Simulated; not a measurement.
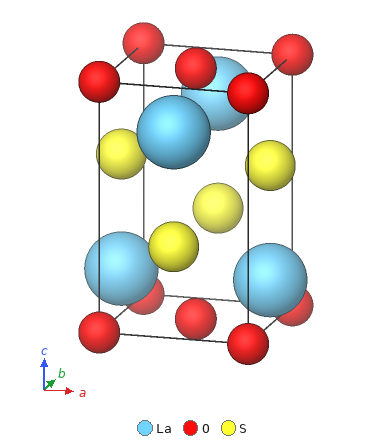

The image is a spheres-only drawing of a crystal, viewed slightly off an axis. The wireframe shows the simulation cell.

```yaml
crystal:
  lattice:
    - [4.05601, 0.00000, 0.00000]
    - [0.00000, 4.05601, 0.00000]
    - [0.00000, 0.00000, 6.77774]
  atoms:
    - { symbol: La, position: [0.00000, 0.50000, 0.17800] }
    - { symbol: La, position: [0.50000, 0.00000, 0.82200] }
    - { symbol: O, position: [0.00000, 0.00000, 0.00000] }
    - { symbol: O, position: [0.50000, 0.50000, 0.00000] }
    - { symbol: S, position: [0.00000, 0.50000, 0.63500] }
    - { symbol: S, position: [0.50000, 0.00000, 0.36500] }
```

Electronic-structure method: unnamed code, DFT, PAW plane waves, r2SCAN. Parameters: 500 eV cutoff, k-mesh 8×8×5, Fermi-Dirac smearing of 0.072 eV, no spin polarisation.

Q: State the Bader charges by element.

A: La +2.04 e; S -0.78 e; O -1.26 e.

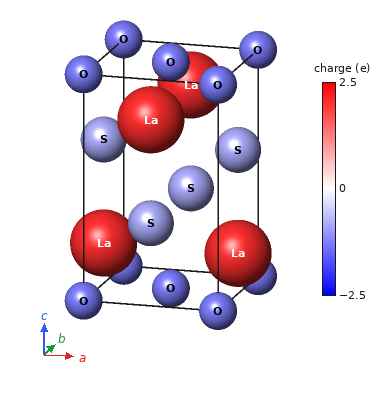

The atoms coloured by those charges.

The picture shows a generated cell, made by putting these elements into a known structure type (the compound may or may not exist in this form); the geometry isn't optimised. An electronic-structure calculation with the program was run on it.

At this level of theory the cell isn't at rest (compressed, at 5 GPa and force components up to 0.7 eV/Å), so its distances can differ from those at equilibrium, the more so the softer the solid.

Run time: the run behind this (6 atoms in its input) took 67 s of wall time on one thread (processor not recorded). The program was a development build.
